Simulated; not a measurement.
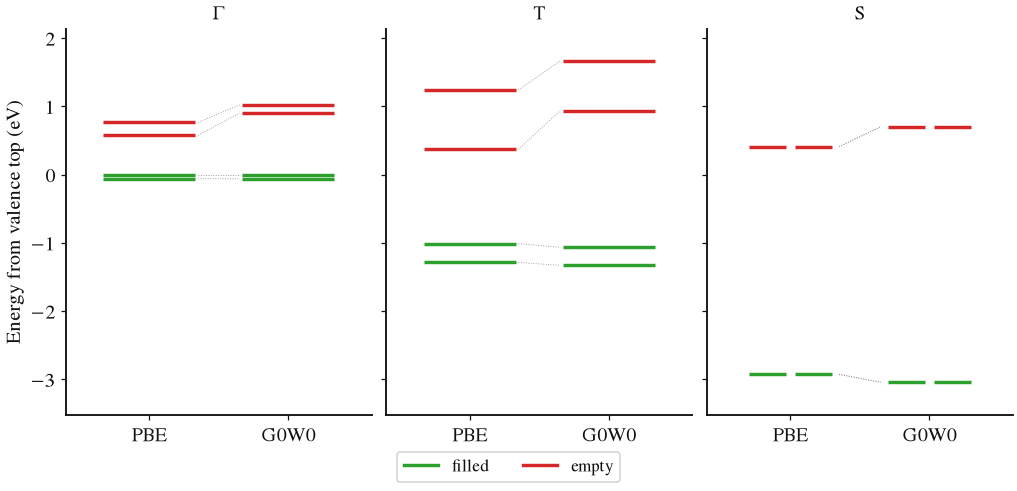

Levels at Γ, T and S in PBE and in G0W0, each set counted from its own valence top. In reduced coordinates of the cell that was run, T is (0, 0.5, 0.5) and S is (0.5, 0.5, 0).

System: GeSi (ordered alloy on diamond lattice), space group Pmma (No. 51), 4 atoms in the cell, relaxed with r2SCAN; a = 3.93 Å, b = 3.93 Å, c = 5.54 Å, α = 90.00°, β = 90.00°, γ = 90.00°. Starting point: PBE, built-in PAW set, no spin polarisation, no spin-orbit coupling, 4×4×2 k mesh, 420 eV cutoff, fixed occupations. Many-body step: G0W0 with empty bands 138, screening cutoff 80 eV and frequency treatment contour deformation.

**By how much does the gap open?**

Over the k points that were corrected, the smallest gap goes from 0.37 eV in PBE (Γ to T) to 0.70 eV in G0W0 (Γ to S), a change of +0.33 eV.

**What are the quasiparticle weights at the band edges?**

The quasiparticle weight (renormalisation factor) lies between 0.73 and 0.77 for the top filled and first empty levels.

**Is the correction a rigid shift of the empty levels?**

Counted from the valence top, the lowest empty level moves by +0.33 eV at Γ, +0.57 eV at T and +0.29 eV at S; over the 10 points that were corrected the shifts run from +0.29 to +0.57 eV: a spread of 0.28 eV on a mean of 0.39 eV, so one scissor shift doesn't describe this level. Only two empty levels a point were corrected, so a higher one could drop under them. The top filled level also moves against the valence top, by −0.12 eV at S.

```
k point  PBE direct gap (eV)  G0W0 direct gap (eV)
      Γ                 0.57                  0.90
      T                 1.38                  2.00
      S                 3.34                  3.74
```

The k mesh is coarse (spacing up to 0.57 Å⁻¹), so the values aren't converged. The GW screening of so narrow a gap isn't settled on this k mesh. Spin-orbit coupling is left out, which matters for Ge. The cell was built by a generator and needn't be a form met in nature. Bands, cutoffs and mesh are finite, so these values aren't at the basis limit.

The run behind this (4 atoms in its input) needed 36 s of wall time on 2 threads of Arm Neoverse V1, with a peak memory of 0.44 GiB. The command was `dft run input.yaml --threads 2 --pin off --max-ram 3686MiB --backend cpu --events-out ev --progress --plain --runs-dir out`. The host was shared with other jobs. The program was a development build.
